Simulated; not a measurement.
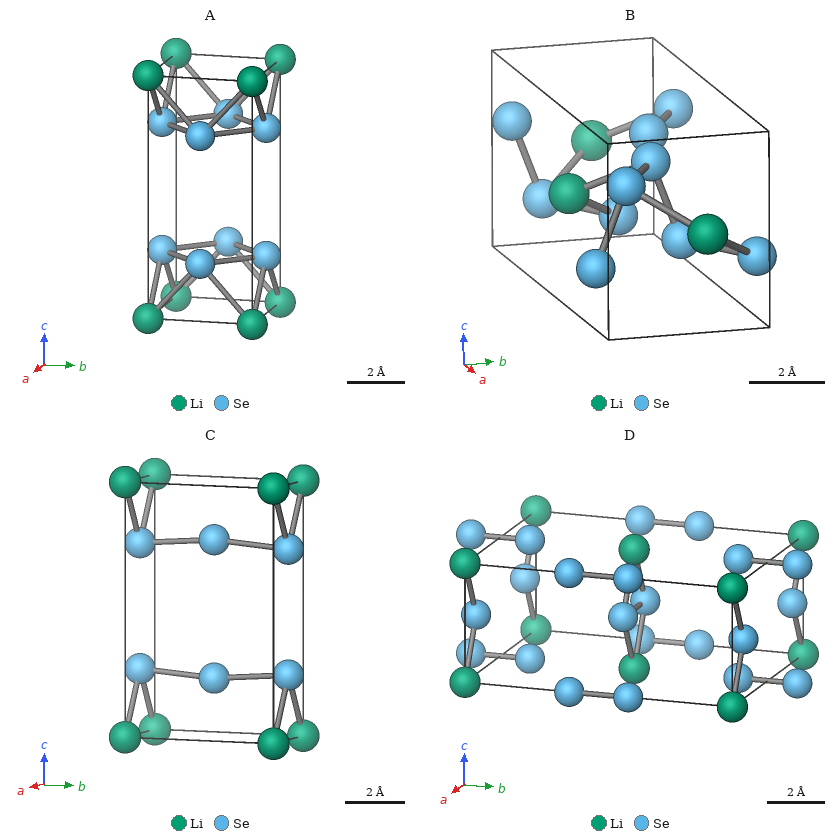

Four structures of LiSe$_{4}$, each relaxed to rest (conventional cells in solid outline, small ones repeated, each panel with its own scale). Method: DFT PBE, scalar-relativistic, plane waves, PAW, without spin polarisation.

What are the structures shown?

A: 5 atoms a cell on a primitive tetragonal lattice, P4/mmm; B: 10 atoms a cell on a base-centred monoclinic lattice, C2; C: 5 atoms a cell on a primitive orthorhombic lattice, Pmmm; D: 10 atoms a cell on a base-centred orthorhombic lattice, Cmmm.

Rank them by energy, lowest first.

B, then A (+14 meV/atom), C (+67 meV/atom) and D (+281 meV/atom), energies at zero smearing.

Collect the results in a table.

| panel | structure | E − E(lowest) (meV/atom) | volume (Å³/atom) | gap (eV) |
| --- | --- | --- | --- | --- |
| B | C2 | 0 | 26.1 | metal |
| A | P4/mmm | 14 | 25.9 | metal |
| C | Pmmm | 67 | 25.8 | metal |
| D | Cmmm | 281 | 32.8 | metal |

Some of these may be structure types tried for this composition rather than known phases, and the most stable form need not be among them. Gaps are taken on the k-mesh, the band path or extra points of each run.

Wall time of the runs with 5 atoms in the input: PBE single point, 77 s; PBE cell relaxation (3 runs), 3.9 to 14 min each. They ran on one thread of various Arm Neoverse and Intel Xeon processors. The times give a sense of scale, and aren't a controlled comparison. The hosts were shared, and the program was a development build.
